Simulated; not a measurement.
**Two runs on Ti**

System: Ti (Pm-3m, 1 atom in the cell).
Method of run 1: DFT, r2SCAN, plane waves (500 eV) with PAW, scalar-relativistic, spin-polarised.

Text and figures count atoms from 1; the logs count them from 0 in places.

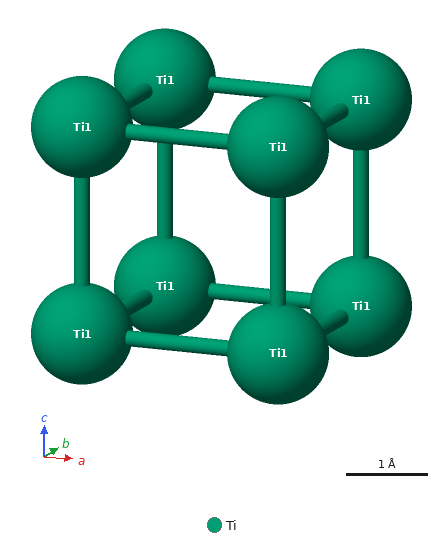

Fig. 1: The structure (ball-and-stick view of the cell of the calculation, seen slightly off an axis; atoms are numbered from 1 in the order of the input).

Input, run 1:
```yaml
crystal:
  lattice:
    - [2.6535271409, 0.0, 0.0]
    - [0.0, 2.6535271409, 0.0]
    - [0.0, 0.0, 2.6535271409]
  atoms:
    - { symbol: Ti, position: [0.0, 0.0, 0.0], spin: 1.271 }
hamiltonian:
  xc: r2scan
  pseudopotentials:
    kind: paw
    paw:
      Ti: "pseudopotentials/Ti.paw"
basis:
  ecutwfc: 500
  fft_grid_basis: typed
kpoints:
  mp_grid: { grid: [13, 13, 13], shift: [0, 0, 0] }
magnetization:
  spin_polarized: true
scf:
  occupations: { method: fermi_dirac, width: 0.05 }
  lower_state_search: "off"
output:
  stress: true
  write_density: true
  write_potential: true
  elf: true
  volumetric_format: npy
```

Command:
```bash
dft run input.yaml --threads 2 --pin off --max-ram 6144MiB --backend cpu --events-out ev --progress --plain --runs-dir out
```

Hardware: 2 threads of Intel Xeon @ 2.50GHz (Skylake/Cascade Lake), 16 GiB of memory available, shared host.

Output, shortened to warnings, some set-up lines, iterations and results (run 1):
```
Basis set: ecut = 500 eV, 461 PW (Γ), exchange–correlation on 80×80×80 points (64 copies of the dense FFT grid, shifted against one another)
Symmetry: 48 space group operations
k-points: 84 of 2197
Initial density: superposition of atomic densities (chi_scale 0.1, normalization cell)
[...]
SCF iter   1: F=-2503.357285 eV  HF=-2503.280042 eV  |F-HF|=7.72e-2  |Δ(HF+E_count)|=         —  Δρ=5.17e-2 (↑5.17e-2 ↓2.17e-2)  dr2=1.94e-1  dr2_τ=1.05e-2  dr2_m=2.14e-1  …
SCF iter   2: F=-2503.455052 eV  HF=-2503.398784 eV  |F-HF|=5.63e-2  |Δ(HF+E_count)|=   1.19e-1  Δρ=3.24e-2 (↑3.24e-2 ↓1.58e-2)  dr2=7.20e-2  dr2_τ=2.44e-3  dr2_m=8.92e-2  …
SCF iter   3: F=-2503.509556 eV  HF=-2503.441596 eV  |F-HF|=6.80e-2  |Δ(HF+E_count)|=   4.28e-2  Δρ=1.58e-2 (↑1.58e-2 ↓1.44e-2)  dr2=4.32e-3  dr2_τ=1.17e-3  dr2_m=3.58e-2  …
SCF iter   4: F=-2503.533151 eV  HF=-2503.480008 eV  |F-HF|=5.31e-2  |Δ(HF+E_count)|=   3.84e-2  Δρ=1.16e-2 (↑1.16e-2 ↓9.87e-3)  dr2=9.11e-4  dr2_τ=4.02e-4  dr2_m=1.91e-2  …
SCF iter   5: F=-2503.581885 eV  HF=-2503.561025 eV  |F-HF|=2.09e-2  |Δ(HF+E_count)|=   8.10e-2  Δρ=7.92e-3 (↑7.35e-3 ↓7.92e-3)  dr2=4.85e-5  dr2_τ=4.38e-4  dr2_m=9.96e-3  …
SCF iter   6: F=-2503.593970 eV  HF=-2503.583578 eV  |F-HF|=1.04e-2  |Δ(HF+E_count)|=   2.26e-2  Δρ=3.48e-3 (↑2.70e-3 ↓3.48e-3)  dr2=6.79e-5  dr2_τ=7.01e-5  dr2_m=1.58e-3  …
SCF iter   7: F=-2503.596479 eV  HF=-2503.589559 eV  |F-HF|=6.92e-3  |Δ(HF+E_count)|=   5.98e-3  Δρ=2.30e-3 (↑1.25e-3 ↓2.30e-3)  dr2=2.98e-4  dr2_τ=1.42e-5  dr2_m=2.57e-4  …
SCF iter   8: F=-2503.597262 eV  HF=-2503.592801 eV  |F-HF|=4.46e-3  |Δ(HF+E_count)|=   3.24e-3  Δρ=1.32e-3 (↑8.67e-4 ↓1.32e-3)  dr2=1.66e-4  dr2_τ=5.46e-6  dr2_m=3.29e-5  …
SCF iter   9: F=-2503.597626 eV  HF=-2503.596315 eV  |F-HF|=1.31e-3  |Δ(HF+E_count)|=   3.51e-3  Δρ=5.11e-4 (↑5.11e-4 ↓4.45e-4)  dr2=3.81e-5  dr2_τ=7.95e-7  dr2_m=1.09e-6  …
SCF iter  10: F=-2503.597698 eV  HF=-2503.597656 eV  |F-HF|=4.16e-5  |Δ(HF+E_count)|=   1.34e-3  Δρ=8.31e-5 (↑8.31e-5 ↓7.62e-5)  dr2=9.31e-7  dr2_τ=7.34e-8  dr2_m=6.44e-7  …
SCF iter  11: F=-2503.597699 eV  HF=-2503.597693 eV  |F-HF|=6.66e-6  |Δ(HF+E_count)|=   3.64e-5  Δρ=4.46e-5 (↑4.46e-5 ↓4.11e-5)  dr2=4.11e-7  dr2_τ=3.14e-8  dr2_m=2.77e-8  …
SCF iter  12: F=-2503.597700 eV  HF=-2503.597699 eV  |F-HF|=1.31e-6  |Δ(HF+E_count)|=   6.06e-6  Δρ=2.96e-5 (↑2.96e-5 ↓2.21e-5)  dr2=1.21e-7  dr2_τ=8.89e-9  dr2_m=2.34e-8  …
SCF iter  13: F=-2503.597700 eV  HF=-2503.597700 eV  |F-HF|=2.20e-8  |Δ(HF+E_count)|=   1.51e-6  Δρ=3.00e-6 (↑3.00e-6 ↓2.78e-6)  dr2=1.59e-9  dr2_τ=8.45e-11  dr2_m=2.61e-10  …
SCF 1 converged in 13 iterations: F = -2503.597700 eV  dr2 = 1.59e-9
this state was not tested for a lower state beside it, because the mixer in use, unlike msr1, does not test its closes by its own steps (another_mixer; see scf.mixing.algorithm and scf.lower_state_search)
SCF converged after 13 iterations
Magnetization: 1.5588 μB (6.7794 up, 5.2206 down)
Absolute magnetization: 1.5701 μB (∫|ρ↑−ρ↓|)
Spin contamination: 0.0042 ħ² per cell (⟨S²⟩ above its minimum at these occupations)
Per-site moments (μB) at R_I (Å): [(1.1952729083455222, 1.09457994562125)]
Free energy (F): -2503.597700 eV
Harris-Foulkes:  -2503.597700 eV  (|F-HF|=2.20e-8)
Internal energy: -2503.592035 eV  (E = F + TS)
E sigma→0 (E₀):  -2503.594867 eV
Entropy (-TS):   -0.005665 eV (-5.665 meV/atom)
Fermi energy:    12.502389 eV
--- Per-component energies (eV) ---
  E_band       = -182.439653
  E_kinetic    = 274.159638
  E_local      = -895.247577  (includes V_loc(G=0)·N_el)
  E_nonlocal   = 10.175624
  E_hartree    = 367.449537
  E_xc         = -92.783474
  E_vxc        = -132.956106  (∫ρ·V_xc dr)
  E_paw        = -1058.516002  (= ΣΔE_a)
  E_vpaw       = -182.877488  (= ΣTr[D̂ρ^β])
  E_aug_tail   = 0.000091  (compensation charges beyond the density's cutoff)
  E_vtau       = 9.408155  (kinetic-family band-sum trace: ∫τ·v_τ [+ j·A + Jᵃ·Aᵃ] dr)
  E_ewald      = -1108.576414
  E_core_change = -0.253457  (= ΣΔE_core)
  E_smearing   = -0.005665  (= −TS)
  E_closure    = -0.000000  (closes the sum)
  Σ components = -2503.597700   (vs F -2503.597700, Δ=0.00e0)
--- Stress (GPa, compression-positive) ---
        2.572009      -0.000000       0.000000
        0.000000       2.572009       0.000000
        0.000000       0.000000       2.572009
  P = ⅓ Tr σ = 2.5720 GPa (25.720 kbar)
```

For run 2 the input was changed thus:
```diff
-    - [2.6535271409, 0.0, 0.0]
-    - [0.0, 2.6535271409, 0.0]
-    - [0.0, 0.0, 2.6535271409]
+    - [2.5776701782, 0.0, 0.0]
+    - [0.0, 2.5776701782, 0.0]
+    - [0.0, 0.0, 2.5776701782]
```

How does run 2 compare with run 1?

With the same functional and potentials, run 2 lies 61.8 meV per atom higher. The pressure goes from 2.57 to 10.82 GPa. The volume per atom goes from 18.68 to 17.13 Å³. The cell is scaled evenly with the atoms at fixed fractional positions, so −ΔP/Δ ln V estimates the bulk modulus midway between the two volumes: about 95 GPa. The SCF takes 15 iterations against 13.

Output, shortened to warnings, some set-up lines, iterations and results (run 2):
```
Basis set: ecut = 500 eV, 461 PW (Γ), exchange–correlation on 80×80×80 points (64 copies of the dense FFT grid, shifted against one another)
Symmetry: 48 space group operations
k-points: 84 of 2197
Initial density: superposition of atomic densities (chi_scale 0.1, normalization cell)
[...]
SCF iter   1: F=-2503.348199 eV  HF=-2503.236919 eV  |F-HF|=1.11e-1  |Δ(HF+E_count)|=         —  Δρ=5.49e-2 (↑5.49e-2 ↓2.53e-2)  dr2=1.63e-1  dr2_τ=1.15e-2  dr2_m=2.37e-1  …
SCF iter   2: F=-2503.426911 eV  HF=-2503.369449 eV  |F-HF|=5.75e-2  |Δ(HF+E_count)|=   1.33e-1  Δρ=3.59e-2 (↑3.59e-2 ↓1.94e-2)  dr2=6.18e-2  dr2_τ=2.93e-3  dr2_m=1.11e-1  …
SCF iter   3: F=-2503.463791 eV  HF=-2503.411021 eV  |F-HF|=5.28e-2  |Δ(HF+E_count)|=   4.16e-2  Δρ=1.94e-2 (↑1.94e-2 ↓1.89e-2)  dr2=3.44e-3  dr2_τ=1.73e-3  dr2_m=5.51e-2  …
SCF iter   4: F=-2503.471506 eV  HF=-2503.440378 eV  |F-HF|=3.11e-2  |Δ(HF+E_count)|=   2.94e-2  Δρ=1.44e-2 (↑1.44e-2 ↓1.38e-2)  dr2=7.87e-4  dr2_τ=8.20e-4  dr2_m=3.05e-2  …
SCF iter   5: F=-2503.493209 eV  HF=-2503.479399 eV  |F-HF|=1.38e-2  |Δ(HF+E_count)|=   3.90e-2  Δρ=6.67e-3 (↑6.67e-3 ↓6.58e-3)  dr2=1.69e-5  dr2_τ=3.06e-4  dr2_m=6.89e-3  …
[... 6 lines ...]
SCF iter  12: F=-2503.535858 eV  HF=-2503.535805 eV  |F-HF|=5.32e-5  |Δ(HF+E_count)|=   1.27e-3  Δρ=7.33e-5 (↑6.97e-5 ↓7.33e-5)  dr2=1.54e-6  dr2_τ=4.69e-8  dr2_m=1.11e-7  …
SCF iter  13: F=-2503.535863 eV  HF=-2503.535861 eV  |F-HF|=1.49e-6  |Δ(HF+E_count)|=   5.58e-5  Δρ=4.30e-5 (↑4.30e-5 ↓4.12e-5)  dr2=3.17e-7  dr2_τ=2.67e-8  dr2_m=1.16e-8  …
SCF iter  14: F=-2503.535863 eV  HF=-2503.535862 eV  |F-HF|=9.66e-7  |Δ(HF+E_count)|=   7.00e-7  Δρ=1.84e-5 (↑1.84e-5 ↓1.81e-5)  dr2=4.60e-8  dr2_τ=4.64e-9  dr2_m=2.52e-9  …
SCF iter  15: F=-2503.535863 eV  HF=-2503.535863 eV  |F-HF|=9.46e-8  |Δ(HF+E_count)|=   9.20e-7  Δρ=3.51e-6 (↑3.51e-6 ↓2.27e-6)  dr2=2.89e-9  dr2_τ=9.58e-11  dr2_m=3.17e-10  …
SCF 1 converged in 15 iterations: F = -2503.535863 eV  dr2 = 2.89e-9
this state was not tested for a lower state beside it, because the mixer in use, unlike msr1, does not test its closes by its own steps (another_mixer; see scf.mixing.algorithm and scf.lower_state_search)
SCF converged after 15 iterations
Magnetization: 1.5088 μB (6.7544 up, 5.2456 down)
Absolute magnetization: 1.5172 μB (∫|ρ↑−ρ↓|, with the PAW one-centre terms)
Spin contamination: 0.0032 ħ² per cell (⟨S²⟩ above its minimum at these occupations)
Per-site moments (μB) at R_I (Å): [(1.1406609659161786, 1.0632889485075)]
Free energy (F): -2503.535863 eV
Harris-Foulkes:  -2503.535863 eV  (|F-HF|=9.46e-8)
Internal energy: -2503.530670 eV  (E = F + TS)
E sigma→0 (E₀):  -2503.533266 eV
Entropy (-TS):   -0.005193 eV (-5.193 meV/atom)
Fermi energy:    13.753518 eV
--- Per-component energies (eV) ---
  E_band       = -165.854515
  E_kinetic    = 276.245862
  E_local      = -848.321221  (includes V_loc(G=0)·N_el)
  E_nonlocal   = 10.468611
  E_hartree    = 351.879731
  E_xc         = -93.424192
  E_vxc        = -133.858805  (∫ρ·V_xc dr)
  E_paw        = -1058.925948  (= ΣΔE_a)
  E_vpaw       = -183.570360  (= ΣTr[D̂ρ^β])
  E_aug_tail   = 0.000098  (compensation charges beyond the density's cutoff)
  E_vtau       = 9.420647  (kinetic-family band-sum trace: ∫τ·v_τ [+ j·A + Jᵃ·Aᵃ] dr)
  E_ewald      = -1141.200154
  E_core_change = -0.253457  (= ΣΔE_core)
  E_smearing   = -0.005193  (= −TS)
  E_closure    = 0.000000  (closes the sum)
  Σ components = -2503.535863   (vs F -2503.535863, Δ=0.00e0)
--- Stress (GPa, compression-positive) ---
       10.823771       0.000000       0.000000
       -0.000000      10.823771       0.000000
        0.000000       0.000000      10.823771
  P = ⅓ Tr σ = 10.8238 GPa (108.238 kbar)
```

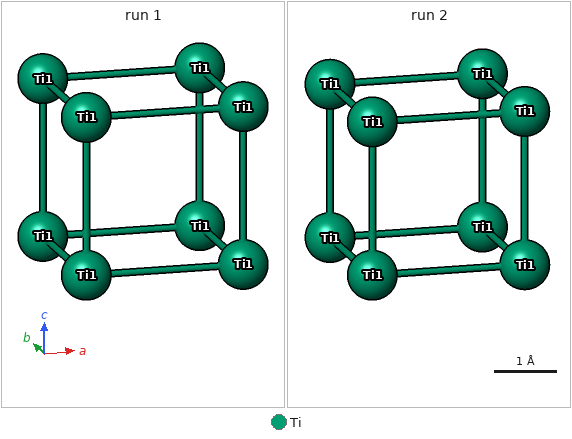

Fig. 2: The two input geometries at one scale (ball-and-stick view of the cell of the calculation, seen slightly off an axis). The atoms keep their places relative to the cell (all moves are under 0.005 Å). The volume changes by −8.3 %, with a = b = c 2.654 → 2.578 Å (−2.9 %). Among the contacts that change: Ti1–Ti1 2.654 → 2.578 Å.

The two runs side by side:

| quantity | run 1 | run 2 |
| --- | --- | --- |
| outcome | converged | converged |
| free energy per atom (eV) | −2503.5977 | −2503.5359 |
| energy per atom, smearing taken to zero (eV) | −2503.5949 | −2503.5333 |
| net moment of the cell (μB) | 1.56 | 1.51 |
| absolute moment of the cell (μB) | 1.57 | 1.52 |
| pressure (GPa) | 2.57 | 10.82 |
| volume per atom (Å³) | 18.68 | 17.13 |
| SCF iterations | 13 | 15 |
| irreducible k-points | 84 | 84 |
| plane waves at Γ | 461 | 461 |
| wall time (shared host) | 7 s | 6.8 s |

For both runs: Warnings: the state was not tested for a lower one. For run 2: The cell is under a pressure of 10.8 GPa at this level, so it is not at its equilibrium volume.
